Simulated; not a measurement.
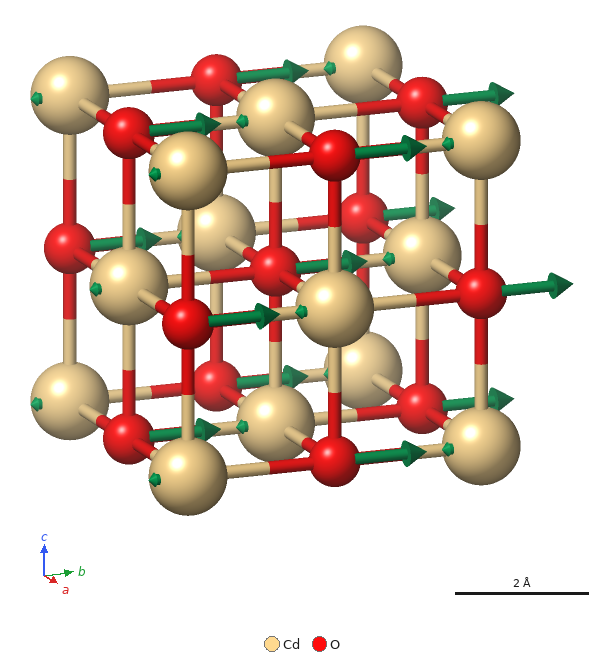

One vibrational mode of a crystal of CdO (a generated structure) at the zone centre. The green arrows are the displacements of the atoms (eigenvector over the root of the mass), of arbitrary overall length and sign. A ball-and-stick model of the conventional cell (4 times the calculation's cell), seen slightly off an axis. Lengths and directions refer to the drawn axes.

These are results of an electronic-structure code, DFT PBE, scalar-relativistic, plane waves, PAW, not measurements. Settings: plane-wave cutoff 420 eV; k-point mesh 20 × 20 × 20; occupations fermi dirac; smearing width 0.15 eV; no spin polarisation.

The frequencies depend somewhat on the k-mesh and the smearing.

What mode is this, and where does it lie in the spectrum?

Answer. This is the T₁u mode (triply degenerate; one member of the set is drawn) at 228 cm⁻¹, the only optical level, infrared-active by symmetry. The O sublattice moves against the Cd sublattice, along b; it stretches short Cd–O bonds (2.38 Å); the kinetic energy is shared as O 88 %, Cd 12 %. In this calculation the crystal has no gap, so free carriers would screen its infrared response.

A run of the PBE phonon calculation behind this needed 82 s of wall time on one thread of Arm Neoverse V1, with a peak memory of 0.98 GiB. Command: `dft run input.yaml --threads 1 --pin off --max-ram 2560MiB --backend cpu --events-out ev --progress --plain --runs-dir out`. The host was shared with other jobs. The program was a development build.
